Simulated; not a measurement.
# FeO (Wuestite): how far a computed U hangs on its recipe, part 2 of 2

Linear response gives U from how a shell's filling answers a small shift of its potential. The runs below do this for FeO (Wuestite).

functionals named at each step; plane waves, U on orthogonalised atomic orbitals unless named otherwise, collinear spin, no spin–orbit coupling.

So far, computed U (eV): step 4 (PBE, one cell) 6.32; step 5 (PBE, q-mesh 3×3×2) 5.43.

In doubt: warnings of the run leave room for a lower electronic state (step 7), so energies may not be the lowest and differences between runs may mislead.

## (7) PBE, one cell, self-consistent

Level of this step: PBE with U on Fe d by self-consistent linear response, ortho-atomic projectors.

The one-shot value comes from a state without U, which may be far from the corrected one. Cycling feeds each U back until it stands.

Contents of input.yaml:

```yaml
crystal:
  lattice:
    - [1.518820902, 0.876891657, 2.519577285]
    - [-1.518820902, 0.876891657, 2.519577285]
    - [0.0, -3.507566628, 5.03915457]
  atoms:
    - { symbol: Fe, position: [0.0, 0.0, 0.0], spin: 3.8 }
    - { symbol: Fe, position: [0.0, 0.0, 0.5], spin: -3.8 }
    - { symbol: O, position: [0.5, 0.5, 0.25] }
    - { symbol: O, position: [0.5, 0.5, 0.75] }
magnetization:
  spin_polarized: true
kpoints:
  mp_grid: { grid: [7, 7, 4] }
hamiltonian:
  xc: pbe
  hubbard:
    sites: [{ species: Fe, l: d, u_eff: self-consistent }]
    projectors: ortho-atomic
    lr: { max_cycles: 12 }
scf:
  occupations: { method: fermi_dirac, width: 0.05 }
output:
  eigenvalues: true
```

Started as:

```sh
$ dft run input.yaml --threads 4 --pin off --max-ram 8192MiB --backend cpu --events-out ev --progress --plain --runs-dir out
```

Numbers of over 12 decimals in the logs are rounded to 6 here.

What it wrote:

```text
[...]
LR-U cycle 1: input U_eff = [0.000, 0.000] eV
Crystal: 4 atoms, lattice volume = 40.268 Å³
Basis set: ecut = 420 eV, 797 PW (Γ)
Bands: 31, of which v1, the nominal top of the filled ones, is band 22 counted from 1 (21 counted from 0)
Symmetry: 4 space group operations
[...]
k-points: 60 of 196
[...]
Starting moments: Σ|m| = 7.6 μB on 2 of 4 sites
[...]
k-point 1 ↑: bands = [... 18 lower, 10.9134, 11.4561, 12.1976, 12.2698, 16.0748, 17.7271, 17.8866, 18.3649, ... 5 higher]
  k-point 2 ↑: bands = [... 18 lower, 10.6710, 11.3998, 12.4298, 12.5129, 17.4735, 17.6175, 17.8620, 18.1756, ... 5 higher]
  k-point 98 ↓: bands = [... 18 lower, 10.1189, 11.3415, 11.8240, 12.0522, 17.3918, 18.2391, 18.6210, 19.4363, ... 5 higher]
Occupation matrices written to <dir>
[key lines of the parts left out:]
SCF converged after 2 iterations
Magnetization: 0.0000 μB (22.0000 up, 22.0000 down)
Free energy (F): -10090.910126 eV
Fermi energy:    13.791657 eV
```

Run time: 2.3 min. Hardware: 4 threads of Arm Neoverse V2, shared host; peak memory 0.95 GiB; 8.7 min of CPU time.

U by cycle:

```tsv
cycle	U put in (eV)	largest change (eV)
1	0	6.3
2	6.32	0.92
3	7.24	0.10
4	7.35	0.0097
```

Site by site:

```tsv
site	electrons	χ₀ (1/eV)	χ (1/eV)	U (eV)
Fe1	6.311	-0.7635	-0.1156	7.36
Fe2	6.311	-0.7635	-0.1156	7.36
```

For Fe1 the on-site elements alone give 1/χ₀ − 1/χ = 7.34 eV, the inverses of the full matrices 4.90 eV, and the program reports 7.36 eV, after an interpolation towards a dense mesh that it makes on unshifted meshes and on single cells of several shells. The state, moments and gap printed next belong to the closing SCF at this U.

Read from the output:

| Property | Result |
| --- | --- |
| magnetization | 0 μB |
| final state | antiferromagnetic |
| largest moment | 3.495 μB |

U on Fe is 7.36 eV here against 6.32 eV (+16 %) in the run that differs in self-consistency alone (PBE, one cell), at 1.9 times its CPU time. Both come from one cell, whose images are shifted too.

The run warns that the state on which the response was measured is in doubt.

## (8) PBE, q-mesh 3×3×2, with V

With the ligand p shell among the responding shells, the off-diagonal response gives the inter-site V too, and the on-site U can change with the larger space.

input.yaml, the sections that differ from step 7:

```yaml
kpoints:
  mp_grid: { grid: [9, 9, 4] }
hamiltonian:
  xc: pbe
  hubbard:
    sites:
      - { species: Fe, l: d, u_eff: linear-response }
      - { species: O, l: p, u_eff: 0.0 }
    v: [{ species: [Fe, O], l: [d, p], v: linear-response, r_cut: 2.943 }]
    projectors: ortho-atomic
    lr: { qmesh: [3, 3, 2] }
# crystal, magnetization, scf, output: as in step 7
```

What it wrote:

```text
Engine: dft, aarch64-unknown-linux-gnu
Pseudopotentials: kind: paw
Pseudopotential: Fe, paw, valence charge 16, recommended cutoff 420 eV (normal), Fe.paw
Pseudopotential: O, paw, valence charge 6, recommended cutoff 420 eV (normal), O.paw
Functional definition: PBE
  parameter kappa = 0.804
  parameter beta = 0.066725
  exchange = pbe_x(kappa = kappa, mu = beta*pi^2/3)
  correlation = pbe_c(beta = beta)
davidson cushion auto → off  (block headroom 9 ≥ Hubbard manifold empty extent 6; pin scf.eigensolver.cushion to override)
[...]
DFPT response loops at q = (0.333333, 0.333333, 0) (fractional): mixed as the last ones told, above
NSCF: frozen V_eff on 360 k-points
the translation (0, 0, 0.5) carries every atom to within crystal.symmetry.tolerance of an atom of its element with the starting moment reversed, but both spin channels are solved: the SCF whose density it solves on was not solved under it
DFPT response loops at q = (0.333333, 0.333333, -0.5) (fractional): mixed as the last ones told, above
```

Elapsed: 8.1 min, on 4 threads; peak memory 1.6 GiB.

The run was stopped unfinished when the time set aside for it ran out, so what it printed is not taken as a result.

## (9) Side by side

3 further runs (PBE, q-mesh 3×3×2, with ligand U, PBE, q-mesh 3×3×2 and PBE, q-mesh 3×3×2, atomic projectors) did not converge, ran out of time or were refused, and are not shown.

```tsv
run	k-mesh	state of the response	U(Fe) (eV)	largest moment at that U (μB)	CPU time
PBE	11×11×6	-	0	3.29	47 s
PBE, one cell	7×7×4	chosen order	6.32	3.48	4.5 min
PBE, q-mesh 3×3×2	9×9×4	chosen order	5.43	3.46	24 min
PBE, one cell, self-consistent	7×7×4	chosen order	7.36	3.50	8.7 min
```

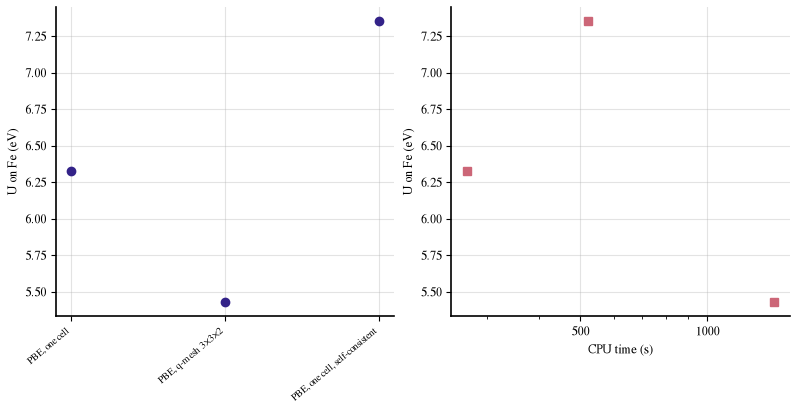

Computed U by run, and against cost.

## (10) Outcome

| Quantity | Value |
| --- | --- |
| U(Fe), one-shot value on the finest mesh | 5.43 eV |
| U(Fe), self-consistent (one cell) | 7.36 eV |
| range of U(Fe) over these recipes | 5.43 to 7.36 eV |

Linear response puts U for Fe in FeO (Wuestite) at 5.4 eV (PBE, q-mesh 3×3×2), and the recipes tried spread from 5.4 to 7.4 eV. The cheapest one-shot value (PBE, one cell) is 6.32 eV and that on the finest mesh (PBE, q-mesh 3×3×2) 5.43 eV, +16 % apart, at 5.4 times the CPU time. Iterating U to self-consistency took 4 cycles and ends at 7.36 eV, against 6.32 eV in one shot on the same sampling. Every run warned that its reference state is in doubt. The magnetic states on which the responses were measured: chosen order; 3 starts finished among the 3 run to choose the order.

[Logs and program files are shortened in this print: banners, set-up blocks, solver, clock and traceback lines can be left out without a mark of their own.]

[Logs are printed without paths, hosts, clocks, repeated set-up lines and the standing remarks that a program may print on its own settings, such as how far it seeks lower states.]

[Hosts, paths, dates, database ids (printed as entryN), source tags and the programs' standing remarks are cut or masked in the printed files.]

[Where a cell is said to come from a database of computed structures, the database is the Materials Project.]
